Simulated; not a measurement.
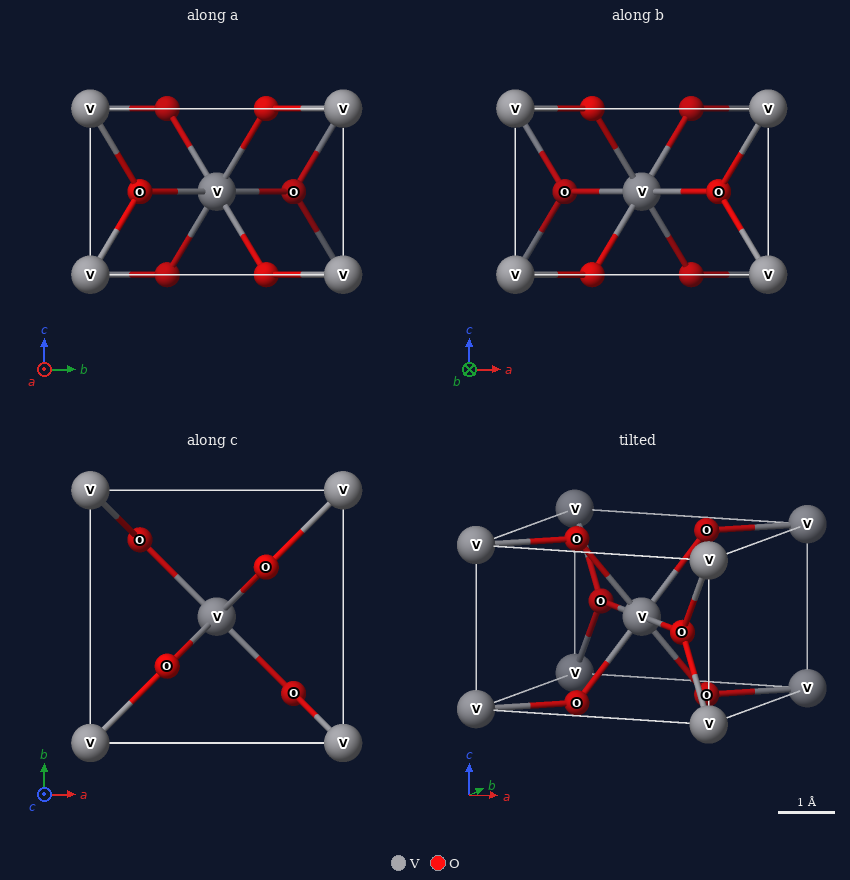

This ball-and-stick model is shown along the a axis, along the b axis, along the c axis and slightly off an axis. One conventional unit cell is framed, with atoms on its boundary repeated.

Lattice parameters: a = 4.528 Å, b = 4.528 Å, c = 2.977 Å, α = 90.00°, β = 90.00°, γ = 90.00°. Put a along x and b in the xy plane.

Express the structure as a POSCAR file, with free fractional coordinates to two decimals.

Answer.
```
V O
1.0
     4.528    0.000    0.000
     0.000    4.528    0.000
     0.000    0.000    2.977
V O
2 4
Direct
  0.00 0.00 0.00
  0.50 0.50 0.50
  0.30 0.30 0.00
  0.70 0.70 0.00
  0.80 0.20 0.50
  0.20 0.80 0.50
```

Shown is a generated cell, made by putting these elements into a known structure type (the compound may or may not exist in this form), as it stood before any relaxation. The program was used for an electronic-structure calculation on it.

At this level of theory the cell isn't at rest (stretched, at -10 GPa), so its distances can differ from those at equilibrium, the more so the softer the solid.

The run behind this (6 atoms in its input) took 1.7 min on one thread (processor not recorded). The program was a development build.
